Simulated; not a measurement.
System: LiO, space group Fm-3m (No. 225) (one of a set of cubic test structures, which need not be the stable phase).

Method: equation of state of a cubic crystal from periodic Kohn-Sham density functional theory without spin, third-order Birch-Murnaghan fit to the free energies; pressure corrected for the finite basis (development build). Level: r2SCAN.

structure type rock salt; atoms in cell 2; space group number 225; lattice centring face-centred primitive; k mesh 14×14×14; occupation method Fermi–Dirac; occupation width 0.1 eV; wave cutoff 500 eV; datasets soft-1 PAW; density tolerance 1e−07 eV; bands 9; density cutoff ratio 4; search for lower states default.

Predict the energy above the lowest point against volume. The volume takes the values 7.7409, 7.9933, 8.2457, 8.4982, 8.7506 Å³/atom.

A third-order Birch–Murnaghan fit gives V0 = 8.07 Å³/atom, B0 = 80.8 GPa and B′ = 4.2. The energy above the lowest point is 3.5 meV/atom at volume 7.7409 Å³/atom and 12.3 meV/atom at 8.7506 Å³/atom; the lowest computed point is at volume 7.9933 Å³/atom (0.0 meV/atom).

```tsv
volume (Å³/atom)	energy above the lowest point (meV/atom)
7.7409	3.5
7.9933	0.0
8.2457	0.7
8.4982	5.0
8.7506	12.3
```

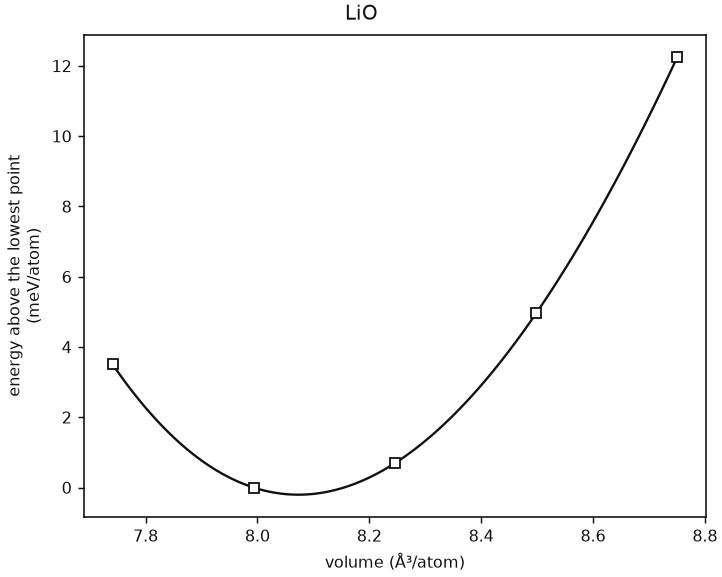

Limits of the calculation: cubic model structure, not the ambient form; modest k-mesh, values are not fully converged in k; no spin polarisation, a magnetic state may lie lower.
